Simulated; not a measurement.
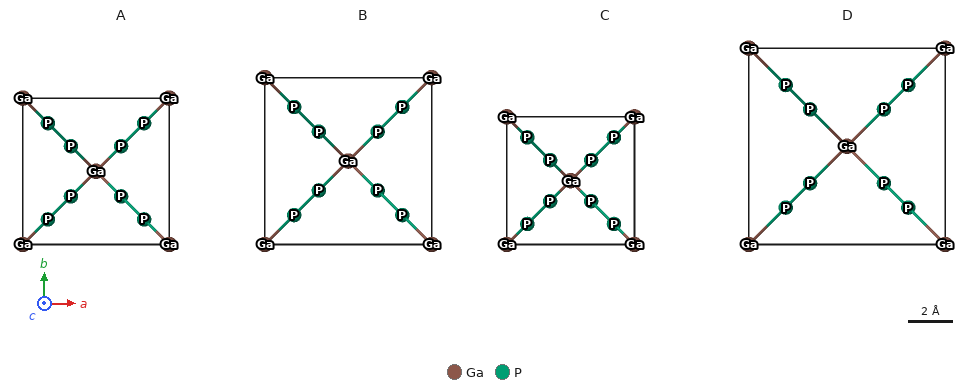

4 geometries from one relaxation of crystalline GaP4 (a generated structure, set up in Pn-3m) (coarse preliminary run), in shuffled order. Style: ball-and-stick. Shown: the cell of the calculation, along the c axis.

All numbers below come from DFT PBE, scalar-relativistic, plane waves, PAW. Set-up: plane-wave cutoff 420 eV; k-point mesh 4 × 4 × 4; occupations gaussian; smearing width 0.1 eV; no spin polarisation; cell and atoms relaxed; force threshold 0.04 eV/Å; at most 70 steps.

> Put them in the order of the run, from the start to the converged end.

C, A, B, D. They are steps 0, 3, 9, 22, at +5628 meV per atom, +1022 meV per atom, +114 meV per atom relative to the last. The largest moves relative to the cell, 0.43 Å, are those of P atoms. Ga stays in place. Cell: a = b = c 5.853 → 9.004 Å (+53.8 %). Volume +264.1 %. Among the contacts that change: P–P 2.661 → 4.788 Å, Ga–P 1.630 → 2.932 Å, P–P 1.809 → 1.933 Å. The space group stays Pn-3m (No. 224). After 18 accepted moves (22 points after the start) the energy has fallen by 5628 meV per atom. Largest force component: 14 eV/Å at the start, 0.034 eV/Å at the end. Pressure: 120.74 GPa at the start and 0.07 GPa at the end. The line search rejected the trial step at point 16 of the run, counted from 0. At 3 points the geometry stayed and the basis and grid were re-selected for the new cell (energy shift of 218 meV per atom at most each time).

Time and hardware: a run of the PBE cell relaxation behind this (10 atoms in its input) took 5.7 min (wall time) on one thread of Arm Neoverse V1, with a peak memory of 0.86 GiB. Launch command: `dft run input.yaml --threads 1 --pin off --max-ram 2560MiB --backend cpu --events-out ev --progress --plain --runs-dir out`. The host was shared with other jobs. The program was a development build.
